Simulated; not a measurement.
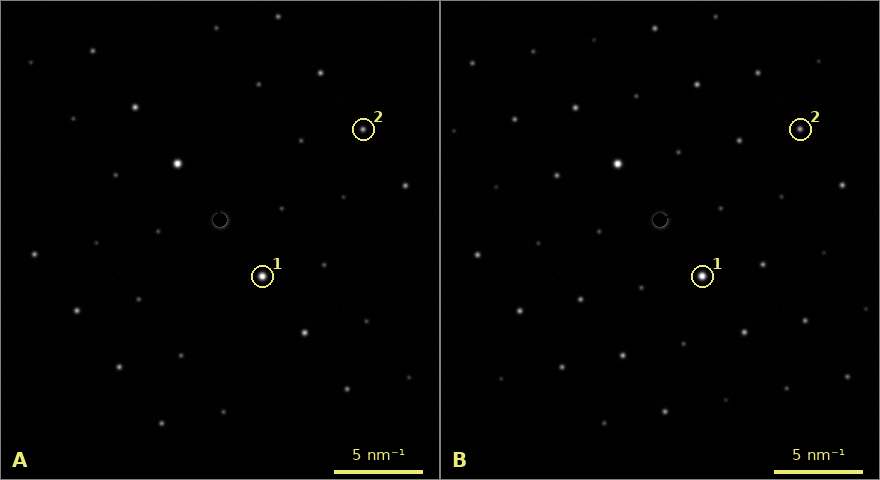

Kinematic electron diffraction patterns (200 kV, B = 0.5 Å², same scale) along [011] of the run's own cell, for the start and the end of one relaxation of As2Ru with DFT PBEsol, scalar-relativistic, plane waves, PAW. k mesh 12×12×6. The start is a generated model structure, and the relaxation ends in the nearest stationary point of its symmetry, not necessarily the ground state. Spot 1 is -1 1 -1 and spot 2 is -2 -1 1 in both.

Start structure:

```
CELL_PARAMETERS angstrom
3.26240 0.00000 0.00000
-1.63120 2.82532 0.00000
0.00000 0.00000 5.26292
ATOMIC_POSITIONS crystal
Ru 0.00000 0.00000 0.00000
As 0.33333 0.66667 0.25200
As 0.66667 0.33333 0.74800
```

### Which pattern belongs to the start structure, and which to the relaxed one?

B is the start: its cell gives d(1) = 2.489 Å, d(2) = 1.047 Å and an angle of 86.0°. A is the relaxed structure, with d(1) = 2.480 Å (-0.4 %), d(2) = 1.033 Å (-1.3 %) and 85.4°.

### Name reflections whose intensity changes strongly on relaxation.

0 1 -1 fades out of sight; 0 2 -2 goes from 12 to 2.1 % of the strongest spot.

### Summarise the relaxation behind the change.

The volume changed by +0.8 % to 16.29 Å³ an atom; with the mean shift removed, the atoms moved by up to 0.29 Å relative to the cell (As most); the space group stayed P-3m1 (No. 164); the free energy fell by 450 meV an atom. Relaxed cell: a = 3.212 Å, b = 3.212 Å, c = 5.470 Å, α = 90.00°, β = 90.00°, γ = 120.00°.

The PBEsol cell relaxation behind this (3 atoms in its input) took 20 s of wall time on 4 threads (processor not recorded). Launch command: `dft run input.yaml --threads 4 --pin off --max-ram 4096MiB --backend cpu --events-out ev --progress --plain --runs-dir out`. The program was a development build.
